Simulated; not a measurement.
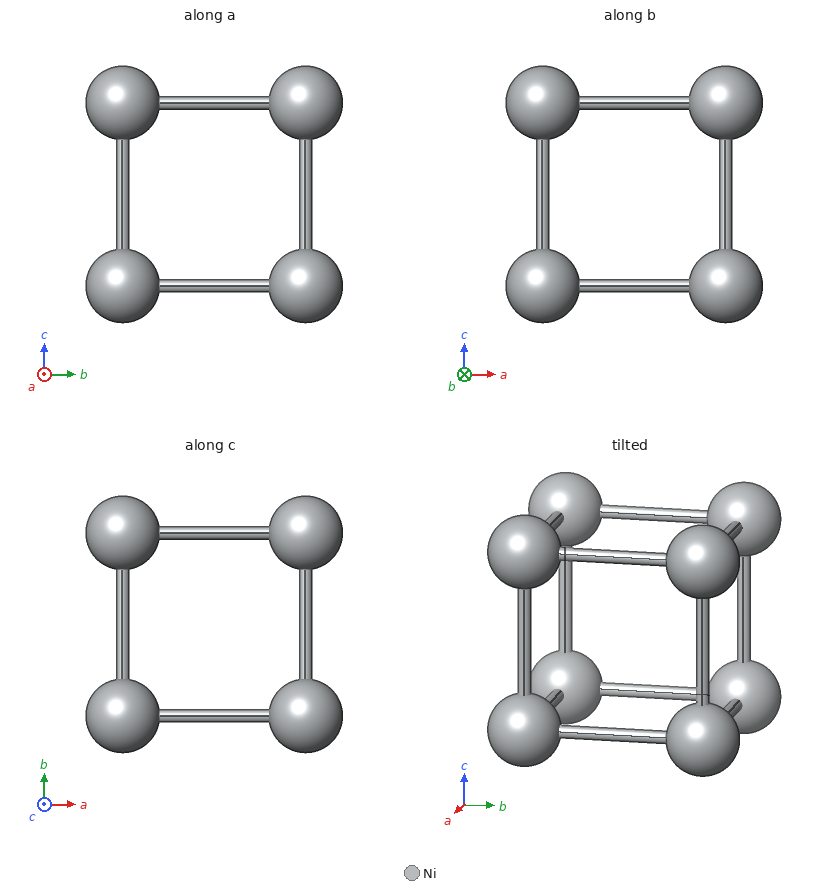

We look at a ball-and-stick model of the crystal along the a axis, along the b axis, along the c axis and slightly off an axis. The lines enclose the conventional unit cell; boundary atoms appear with their images.

Lattice parameters: a = 2.254 Å, b = 2.254 Å, c = 2.254 Å, α = 90.00°, β = 90.00°, γ = 90.00°.

> Convert the drawing into a table of Wyckoff sites.

Space group Pm-3m (No. 221).
| atom | site | x | y | z |
| --- | --- | --- | --- | --- |
| Ni | 1a | 0.0000 | 0.0000 | 0.0000 |

Starting structure: a structure type filled with this element by a generator (whether the element takes this form wasn't checked). Earlier steps of the study may have refined or changed the cell and positions. A calculation with the program used it as input.

At this level of theory the cell isn't at rest (compressed, at 23 GPa), so its distances can differ from those at equilibrium, the more so the softer the solid.

The RPBE equation of state behind this took 1.9 s of wall time on 2 threads (processor not recorded). The program was a development build.
